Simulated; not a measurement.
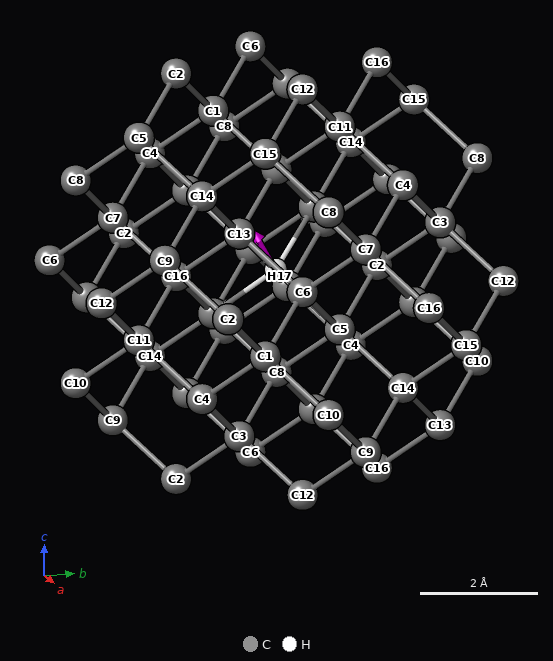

A relaxation of a defect cell of composition HC$_{16}$ (cell charge +1). The starting structure is drawn; purple arrows show the displacements, at their true length.

Style: ball-and-stick. Shown: the atoms within 4.2 Å of the atom that moves most (axes of the conventional cell (4 times the calculation's cell) (origin shifted)), slightly off an axis. Lengths and directions refer to the drawn axes.

It is an interstitial H in diamond C. The run was meant to prepare an end point of a later path (interstitial hop) calculation, from a guessed geometry; whether the relaxed structure still is that end point isn't judged here.

All numbers below come from an electronic-structure code, DFT PBE, scalar-relativistic, plane waves, PAW. (plane-wave cutoff 420 eV; k-point mesh 3 × 3 × 3; occupations gaussian; smearing width 0.05 eV; no spin polarisation; atoms relaxed in a fixed cell; force threshold 0.03 eV/Å; at most 60 steps)

Question: Which element moves most?

Answer: Hydrogen: up to 0.85 Å, against 0.15 Å for carbon.

Question: Describe the change and its energy.

Answer: The atom that moves furthest is H17 (0.85 Å roughly along [0 −1 2]). Largest moves by element: H 0.85 Å, C 0.15 Å. The cell stays as it was. Some distances before and after: C5–H17 1.565 → 2.357 Å, C10–H17 1.765 → 1.183 Å, C15–H17 1.550 → 1.938 Å, C13–H17 1.527 → 1.183 Å. Bond angles that change, for instance: C9–C14–C13 109.5° → 102.4°, C11–C10–C13 109.5° → 103.6°, C1–C10–C11 109.5° → 115.2°. After 11 geometry steps the energy has fallen by 0.937 eV per cell of the calculation. The largest force component goes from 1.3 to 0.0069 eV/Å.

Limits of the set-up: the periodic images lie only 5.0 Å apart, so the values are limited by the cell's size; the cell is charged, on a uniform background, and energies carry no finite-size correction.

The PBE relaxation behind this (17 atoms in its input) needed 59 s of wall time on one thread of Arm Neoverse V2, with a peak memory of 0.34 GiB. Launch command: `dft run input.yaml --threads 1 --pin off --max-ram 3072MiB --backend cpu --events-out ev --progress --plain --runs-dir out`. The host was shared, so the time is rough. The program was a development build.
